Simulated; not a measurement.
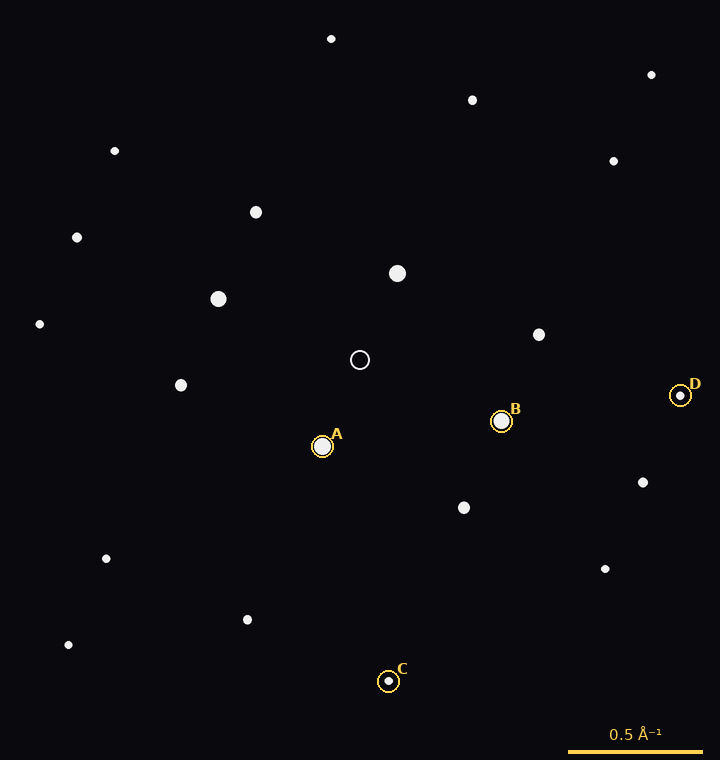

Computed electron diffraction pattern, 200 kV, single scattering only, B = 0.5 Å². The zone axis points towards the electron source and the pattern is seen from the source side.

Mn, space group Fd-3m (No. 227), a = 4.895 Å. Structure: the input geometry of an electronic-structure calculation (not necessarily at equilibrium); the starting structure was generated, so it need not be a known form of this composition.

```json
{"atom": "Mn", "site": "8b", "symmetry": "-43m", "x": "0.2500", "y": "0.2500", "z": "0.7500"}
```

Spot A is indexed -1 1 1 and spot B 0 -2 2.

Index the other marked spots.

Answer. C = 3A + B = -3 1 5 (d = 0.827 Å). D = −A + 2B = 1 -5 3 (d = 0.827 Å).

Give [uvw].

Answer. The cross product of A and B is parallel to [211]; every spot obeys hu + kv + lw = 0.

Timing: the calculation behind this (2 atoms in its input) took 6.4 min on one thread of Intel Xeon Platinum 8259CL (Skylake/Cascade Lake). The host was shared with other jobs. The program was a development build.
